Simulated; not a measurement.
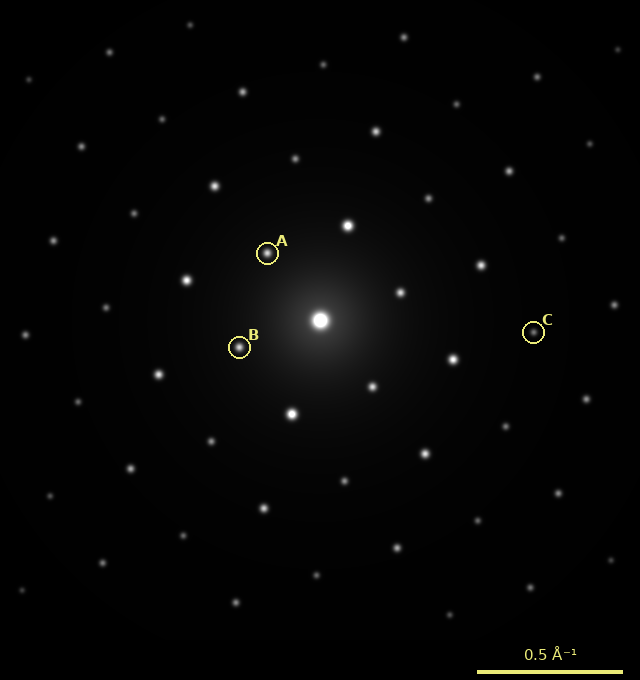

Computed electron diffraction pattern, 100 kV, single scattering only, B = 0.8 Å². The zone axis points towards the electron source and the pattern is seen from the source side.

LaS, space group Fm-3m (No. 225), a = 5.883 Å. Structure: the geometry relaxed with DFT, PAW plane waves, pbe; the starting structure was generated, so it need not be a known form of this composition.

Spot A is indexed -1 1 -1 and spot B -1 1 1.

> Index the other marked spot.

C = −A − 2B = 3 -3 -1 (d = 1.350 Å).

> Find the zone axis.

The cross product of A and B is parallel to [110]; every spot obeys hu + kv + lw = 0.

Cost: the run behind this (2 atoms in its input) needed 16 s (wall time) on 2 threads (processor not recorded). The program was a development build.
